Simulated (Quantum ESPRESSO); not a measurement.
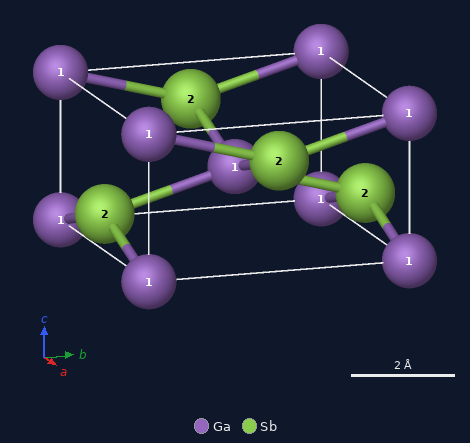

Figure 1. The structure (ball-and-stick view of the cell 2 times as large as that of the calculation, set on its symmetry axes, seen slightly off an axis; atoms are numbered from 1 in the order of the input). An atom can appear more than once, as a periodic image.

Relaxation of cell and atoms, with input and output: GaSb (part 1 of 2)

System: GaSb (I-4m2, 2 atoms in the cell).
Method: Kohn-Sham DFT of a periodic cell, PBEsol, PseudoDojo 0.4.1 SR PBEsol standard (Quantum ESPRESSO 7.5).

The run did not end well.

### Input file
```
&CONTROL
  calculation = 'vc-relax'
  prefix = 'pwscf'
  outdir = './tmp'
  pseudo_dir = './pseudo'
  tprnfor = .true.
  tstress = .true.
  disk_io = 'low'
  nstep = 40
  forc_conv_thr = 0.0004
  etot_conv_thr = 1d-05
/
&SYSTEM
  ibrav = 0
  nat = 2
  ntyp = 2
  ecutwfc = 80
  nbnd = 21
  occupations = 'smearing'
  smearing = 'gaussian'
  degauss = 0.00734986
/
&ELECTRONS
  conv_thr = 4d-10
  electron_maxstep = 120
  mixing_beta = 0.5
/
&IONS
  ion_dynamics = 'bfgs'
/
&CELL
  cell_dynamics = 'bfgs'
  press = 90
  press_conv_thr = 0.3
/
ATOMIC_SPECIES
Ga    69.7230 Ga.upf
Sb   121.7600 Sb.upf
CELL_PARAMETERS angstrom
  -2.6750000000    2.6750000000    1.4750000000
   2.6750000000   -2.6750000000    1.4750000000
   2.6750000000    2.6750000000   -1.4750000000
ATOMIC_POSITIONS crystal
Ga     0.0000000000    0.0000000000    0.0000000000
Sb     0.7500000000    0.2500000000    0.5000000000
K_POINTS automatic
23 23 23 0 0 0
```

Launch command:
```bash
OMP_NUM_THREADS=1 pw.x -in pw.in > pw.out
```

### Output
```
This program is part of the open-source Quantum ESPRESSO suite
     for quantum simulation of materials; please cite
         "P. Giannozzi et al., J. Phys.:Condens. Matter 21 395502 (2009);
         "P. Giannozzi et al., J. Phys.:Condens. Matter 29 465901 (2017);
         "P. Giannozzi et al., J. Chem. Phys. 152 154105 (2020);
          URL
     in publications or presentations arising from this work. More details at

     Message from routine setup:
     using ibrav=0 with symmetry is DISCOURAGED, use correct ibrav instead

     G-vector sticks info
     --------------------
     sticks:   dense  smooth     PW     G-vecs:    dense   smooth      PW
     Sum        1011    1011    315                27503    27503    4805

     Using Slab Decomposition

     bravais-lattice index     =            0
     lattice parameter (alat)  =       7.6731  a.u.
     unit-cell volume          =     284.9025 (a.u.)^3
     number of atoms/cell      =            2
     number of atomic types    =            2
     number of electrons       =        28.00
     number of Kohn-Sham states=           21
     kinetic-energy cutoff     =      80.0000  Ry
     charge density cutoff     =     320.0000  Ry
     scf convergence threshold =      4.0E-10
     mixing beta               =       0.5000
     number of iterations used =            8  plain     mixing
     energy convergence thresh.=      1.0E-05
     force convergence thresh. =      4.0E-04
     press convergence thresh. =      3.0E-01
     Exchange-correlation= PBESOL
                           (   1   4  10   8   0   0   0)
     nstep                     =           40

     celldm(1)=   7.673050  celldm(2)=   0.000000  celldm(3)=   0.000000
     celldm(4)=   0.000000  celldm(5)=   0.000000  celldm(6)=   0.000000

     crystal axes: (cart. coord. in units of alat)
               a(1) = (  -0.658802   0.658802   0.363264 )
               a(2) = (   0.658802  -0.658802   0.363264 )
               a(3) = (   0.658802   0.658802  -0.363264 )

     reciprocal axes: (cart. coord. in units 2 pi/alat)
               b(1) = ( -0.000000  0.758954  1.376408 )
               b(2) = (  0.758954 -0.000000  1.376408 )
               b(3) = (  0.758954  0.758954  0.000000 )

     PseudoPot. # 1 for Ga read from file:
     Ga.upf
     Pseudo is Norm-conserving + core correction, Zval = 13.0
     Generated using ONCVPSP code by D. R. Hamann
     Using radial grid of 1902 points,  6 beta functions with:
                l(1) =   0
                l(2) =   0
                l(3) =   1
                l(4) =   1
                l(5) =   2
                l(6) =   2

     PseudoPot. # 2 for Sb read from file:
     Sb.upf
     Pseudo is Norm-conserving + core correction, Zval = 15.0
     Generated using ONCVPSP code by D. R. Hamann
     Using radial grid of 1434 points,  6 beta functions with:
                l(1) =   0
                l(2) =   0
                l(3) =   1
                l(4) =   1
                l(5) =   2
                l(6) =   2

     atomic species   valence    mass     pseudopotential
     Ga               13.00    69.72300     Ga( 1.00)
     Sb               15.00   121.76000     Sb( 1.00)

      8 Sym. Ops. (no inversion) found

   Cartesian axes

     site n.     atom                  positions (alat units)
         1        Ga     tau(   1) = (   0.0000000   0.0000000   0.0000000  )
         2        Sb     tau(   2) = (   0.0000000   0.6588016   0.1816322  )

     number of k points=   936  Gaussian smearing, width (Ry)=  0.0073

     Number of k-points >= 100: set verbosity='high' to print them.

     Dense  grid:    27503 G-vectors     FFT dimensions: (  45,  45,  45)

     Initial potential from superposition of free atoms

     starting charge      27.9970, renormalised to      28.0000
     Starting wfcs are   18 randomized atomic wfcs +    3 random wfcs

     Self-consistent Calculation

     iteration #  1     ecut=    80.00 Ry     beta= 0.50
     Davidson diagonalization with overlap
     ethr =  1.00E-02,  avg # of iterations =  3.9

     Threshold (ethr) on eigenvalues was too large:
     Diagonalizing with lowered threshold

     Davidson diagonalization with overlap
     c_bands:  1 eigenvalues not converged
     ethr =  3.75E-05,  avg # of iterations =  6.0

     total energy              =    -334.26135663 Ry
     estimated scf accuracy    <       0.01095305 Ry

     iteration #  2     ecut=    80.00 Ry     beta= 0.50
     Davidson diagonalization with overlap
     ethr =  3.91E-05,  avg # of iterations =  2.0

     total energy              =    -334.26228343 Ry
     estimated scf accuracy    <       0.00138904 Ry

     iteration #  3     ecut=    80.00 Ry     beta= 0.50
     Davidson diagonalization with overlap
     ethr =  4.96E-06,  avg # of iterations =  2.3

     total energy              =    -334.26237225 Ry
     estimated scf accuracy    <       0.00014504 Ry

     iteration #  4     ecut=    80.00 Ry     beta= 0.50
     Davidson diagonalization with overlap
     ethr =  5.18E-07,  avg # of iterations =  1.5

     total energy              =    -334.26237743 Ry
     estimated scf accuracy    <       0.00000773 Ry

     iteration #  5     ecut=    80.00 Ry     beta= 0.50
     Davidson diagonalization with overlap
     ethr =  2.76E-08,  avg # of iterations =  2.1

     total energy              =    -334.26237844 Ry
     estimated scf accuracy    <       0.00000014 Ry

     iteration #  6     ecut=    80.00 Ry     beta= 0.50
     Davidson diagonalization with overlap
     ethr =  4.94E-10,  avg # of iterations =  3.8

     total energy              =    -334.26237851 Ry
     estimated scf accuracy    <       0.00000001 Ry

     iteration #  7     ecut=    80.00 Ry     beta= 0.50
     Davidson diagonalization with overlap
     ethr =  4.04E-11,  avg # of iterations =  2.0

     total energy              =    -334.26237851 Ry
     estimated scf accuracy    <          6.8E-10 Ry

     iteration #  8     ecut=    80.00 Ry     beta= 0.50
     Davidson diagonalization with overlap
     ethr =  2.41E-12,  avg # of iterations =  2.1

     End of self-consistent calculation

     Number of k-points >= 100: set verbosity='high' to print the bands.

     the Fermi energy is    12.7178 ev

!    total energy              =    -334.26237851 Ry
     estimated scf accuracy    <          6.5E-11 Ry
     smearing contrib. (-TS)   =      -0.00026586 Ry
     internal energy E=F+TS    =    -334.26211265 Ry

     The total energy is F=E-TS. E is the sum of the following terms:
     one-electron contribution =    -110.50589463 Ry
     hartree contribution      =      77.91169139 Ry
     xc contribution           =     -86.54213615 Ry
     ewald contribution        =    -215.12577326 Ry

     convergence has been achieved in   8 iterations

     Forces acting on atoms (cartesian axes, Ry/au):

     atom    1 type  1   force =     0.00000000    0.00000000    0.00000000
     atom    2 type  2   force =     0.00000000    0.00000000    0.00000000

     Total force =     0.000000     Total SCF correction =     0.000000

     Computing stress (Cartesian axis) and pressure

          total   stress  (Ry/bohr**3)                   (kbar)     P=       59.02
   0.00035451  -0.00000000  -0.00000000           52.15       -0.00       -0.00
  -0.00000000   0.00035451  -0.00000000           -0.00       52.15       -0.00
  -0.00000000  -0.00000000   0.00049463           -0.00       -0.00       72.76

     BFGS Geometry Optimization
     Energy error            =      1.1E-03 Ry
     Gradient error          =      0.0E+00 Ry/Bohr
     Cell gradient error     =      3.8E+01 kbar

     number of scf cycles    =   1
     number of bfgs steps    =   0

     enthalpy           new  =    -334.0880730349 Ry

     new trust radius        =       0.0217150443 bohr
     new conv_thr            =       0.0000000004 Ry

     new unit-cell volume =    280.42506 a.u.^3 (    41.55471 Ang^3 )
     density =      7.65172 g/cm^3

CELL_PARAMETERS (angstrom)
  -2.657792950   2.657792950   1.470679174
   2.657792950  -2.657792950   1.470679174
   2.657792950   2.657792950  -1.470679174

ATOMIC_POSITIONS (crystal)
Ga               0.0000000000        0.0000000000        0.0000000000
Sb               0.7500000000        0.2500000000        0.5000000000

     NEW-OLD atomic charge density approx. for the potential
     New effective cutoffs (rho, wfc):  323.43   81.04

     Self-consistent Calculation

     iteration #  1     ecut=    80.00 Ry     beta= 0.50
     Davidson diagonalization with overlap
     c_bands:  1 eigenvalues not converged
     ethr =  1.00E-06,  avg # of iterations =  5.5

     Threshold (ethr) on eigenvalues was too large:
     Diagonalizing with lowered threshold

     Davidson diagonalization with overlap
     ethr =  7.41E-09,  avg # of iterations =  3.0

     total energy              =    -334.26044611 Ry
     estimated scf accuracy    <       0.00000274 Ry

     iteration #  2     ecut=    80.00 Ry     beta= 0.50
     Davidson diagonalization with overlap
     ethr =  9.80E-09,  avg # of iterations =  1.2

     total energy              =    -334.26044633 Ry
     estimated scf accuracy    <       0.00000033 Ry

     iteration #  3     ecut=    80.00 Ry     beta= 0.50
     Davidson diagonalization with overlap
     ethr =  1.19E-09,  avg # of iterations =  2.0

     total energy              =    -334.26044636 Ry
     estimated scf accuracy    <       0.00000004 Ry

     iteration #  4     ecut=    80.00 Ry     beta= 0.50
     Davidson diagonalization with overlap
     ethr =  1.41E-10,  avg # of iterations =  2.0

     total energy              =    -334.26044637 Ry
     estimated scf accuracy    <          3.3E-09 Ry

     iteration #  5     ecut=    80.00 Ry     beta= 0.50
     Davidson diagonalization with overlap
     ethr =  1.16E-11,  avg # of iterations =  2.4

     End of self-consistent calculation

     Number of k-points >= 100: set verbosity='high' to print the bands.

     the Fermi energy is    12.9994 ev

!    total energy              =    -334.26044637 Ry
     estimated scf accuracy    <          1.0E-10 Ry
     smearing contrib. (-TS)   =      -0.00027318 Ry
     internal energy E=F+TS    =    -334.26017318 Ry

     The total energy is F=E-TS. E is the sum of the following terms:
     one-electron contribution =    -108.72048790 Ry
     hartree contribution      =      77.28360894 Ry
     xc contribution           =     -86.56175316 Ry
     ewald contribution        =    -216.26154106 Ry

     convergence has been achieved in   5 iterations

     Forces acting on atoms (cartesian axes, Ry/au):

     atom    1 type  1   force =     0.00000000    0.00000000    0.00000000
     atom    2 type  2   force =     0.00000000    0.00000000    0.00000000

     Total force =     0.000000     Total SCF correction =     0.000000

     Computing stress (Cartesian axis) and pressure

          total   stress  (Ry/bohr**3)                   (kbar)     P=       73.75
   0.00046139  -0.00000000   0.00000000           67.87       -0.00        0.00
   0.00000000   0.00046139   0.00000000            0.00       67.87        0.00
   0.00000000   0.00000000   0.00058134            0.00        0.00       85.52

     Energy error            =      8.1E-04 Ry
     Gradient error          =      0.0E+00 Ry/Bohr
     Cell gradient error     =      2.2E+01 kbar

     number of scf cycles    =   2
     number of bfgs steps    =   1

     enthalpy           old  =    -334.0880730349 Ry
     enthalpy           new  =    -334.0888801911 Ry

     CASE: enthalpy          _new < enthalpy          _old

     new trust radius        =       0.0287772208 bohr
     new conv_thr            =            4.0E-12 Ry

     new unit-cell volume =    275.13080 a.u.^3 (    40.77018 Ang^3 )
     density =      7.79896 g/cm^3

CELL_PARAMETERS (angstrom)
  -2.634956343   2.634956343   1.468032813
   2.634956343  -2.634956343   1.468032813
   2.634956343   2.634956343  -1.468032813

ATOMIC_POSITIONS (crystal)
Ga               0.0000000000        0.0000000000        0.0000000000
Sb               0.7500000000        0.2500000000        0.5000000000

     NEW-OLD atomic charge density approx. for the potential
     New effective cutoffs (rho, wfc):  328.80   82.45

     Self-consistent Calculation

     iteration #  1     ecut=    80.00 Ry     beta= 0.50
     Davidson diagonalization with overlap
     ethr =  1.00E-06,  avg # of iterations =  6.5

     Threshold (ethr) on eigenvalues was too large:
     Diagonalizing with lowered threshold

     Davidson diagonalization with overlap
     ethr =  1.45E-08,  avg # of iterations =  2.7

     total energy              =    -334.25758607 Ry
     estimated scf accuracy    <       0.00000464 Ry

     iteration #  2     ecut=    80.00 Ry     beta= 0.50
     Davidson diagonalization with overlap
     ethr =  1.66E-08,  avg # of iterations =  1.0

     total energy              =    -334.25758626 Ry
     estimated scf accuracy    <       0.00000063 Ry
```

Timing: the PBEsol cell relaxation behind this (2 atoms in its input) was stopped at its time limit after 52 min of wall time on one thread of Intel Xeon Platinum 8488C (Sapphire Rapids). The host was shared with other jobs, which can slow a run.
